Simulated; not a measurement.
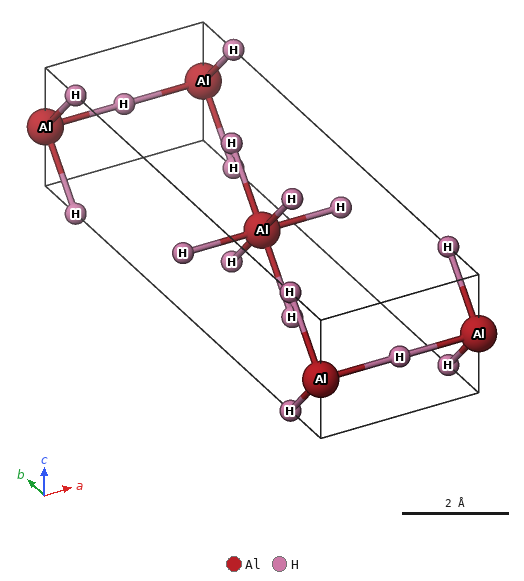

Lattice vibrations of crystalline AlH3 (a generated structure), at the zone centre. The picture is a ball-and-stick view of the conventional cell (2 times the calculation's cell), seen from a free direction. Lengths and directions refer to the drawn axes.

These are results of an electronic-structure code, DFT PBE, scalar-relativistic, plane waves, PAW, not measurements. (plane-wave cutoff 420 eV; k-point mesh 8 × 8 × 12; occupations fixed; no spin polarisation)

Frequencies are those without the non-analytic (LO–TO) term.

**Which optical modes does it have, at what frequencies, and is it stable there?**

The calculation's cell holds 4 atoms, so there are 9 optical modes, in 9 levels. The optical modes span 2B₁u + 2B₃u + 2B₂u + B₁g + B₃g + A_g. No level is unstable.

```tsv
level	symmetry	frequency (cm⁻¹)	activity
1	B₁u	594	infrared-active
2	B₃u	651	infrared-active
3	B₂u	674	infrared-active
4	B₁g	738	Raman-active
5	B₃g	1016	Raman-active
6	B₁u	1195	infrared-active
7	B₂u	1323	infrared-active
8	A_g	1465	Raman-active
9	B₃u	1800	infrared-active
```

The modes drawn as arrows, 6 of the levels:

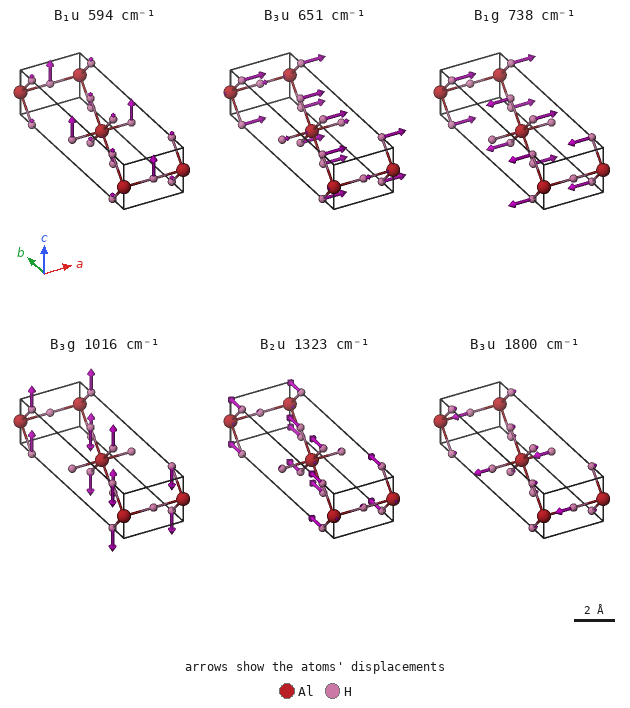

Time and hardware: the PBE phonon run behind this took 7.9 min of wall time on one thread of Arm Neoverse V2, with a peak memory of 0.75 GiB. The command was `dft run input.yaml --threads 1 --pin off --max-ram 2560MiB --backend cpu --events-out ev --progress --plain --runs-dir out`. The host was shared, and the program was a development build.
